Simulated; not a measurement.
**ThAs: density, localisation and related maps**

Input file:

```
crystal:
  lattice:
    - [0.0, 3.2551574228, 3.2551574228]
    - [3.2551574228, 0.0, 3.2551574228]
    - [3.2551574228, 3.2551574228, 0.0]
  atoms:
    - { symbol: Th, position: [0.0, 0.0, 0.0] }
    - { symbol: As, position: [0.2315677117, 0.2684322883, 0.2684322883] }
basis:
  ecutwfc: 420
  ecutrho_ratio: 4
kpoints:
  mp_grid: { grid: [8, 8, 8] }
hamiltonian:
  xc: lda
scf:
  occupations: { method: gaussian, width: 0.05 }
output:
  forces: true
  stress: true
  eigenvalues: true
  write_density: true
  write_potential: true
  elf: true
  volumetric_format: npy
```

Command:

```sh
dft run input.yaml --threads 4 --pin off --max-ram 4096MiB --backend cpu --events-out ev --progress --plain --runs-dir out
```

Below, planes, directions and counts refer to the conventional cell (a = 4.60 Å, b = 4.60 Å, c = 6.51 Å, α = 90.00°, β = 90.00°, γ = 90.00°).

Space group Imm2; started from the zincblende prototype, which need not be the ambient phase; changed on purpose from its base cell (atom 2 (As) moved 0.12 A along x); not relaxed (largest force 0.9 eV/Å); computed without spin polarisation.

Theory: DFT LDA, scalar-relativistic, plane waves, PAW.

Core electrons are frozen (PAW), and the valence fields are smoothed inside the atomic spheres.

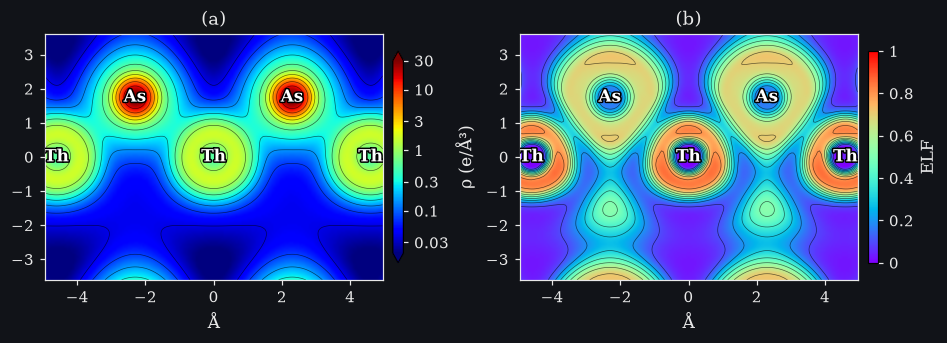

Figure 1. (a) valence pseudo-density; (b) ELF on the (010) plane of the conventional cell.

Describe what can be read from this map.

Atoms in the plane: Th and As. Th–As (2.89 Å): ρ at the midpoint is about 0.35 e/Å³; the ELF is about 0.35 at the midpoint. Between the atoms the lowest density in this plane is 0.02 e/Å³. The features right at Th lie inside the PAW spheres, where the map follows smoothed inner orbitals and isn't to be read closely.

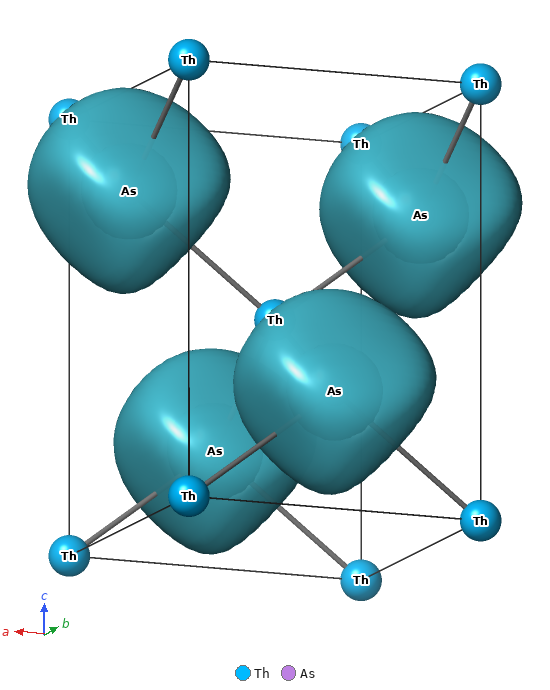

Figure 2. Isosurface of the electron localisation function at 0.6 (cyan), seen at an oblique angle. Only the valence region is drawn (cores and ρ < 0.01 e/Å³ removed). Sticks mark near contacts.

Where are the electrons localised?

The ELF exceeds this value in two regions wrapped around As (the valence shell of each), counted in one cell of 4 atoms. Any copies at cell faces, edges or corners count once. Along the contacts the grid gives the following. Th–As (2.75 Å): the ELF is about 0.40 at the midpoint.

Does the calculation make it a metal, or give it a gap?

It has no gap at the Fermi level at this level of theory.

Time and hardware: the LDA single point behind this (2 atoms in its input) took 7.9 s of wall time on 4 threads of Arm Neoverse N1, with a peak memory of 0.47 GiB. The host was shared, and the program was a development build.
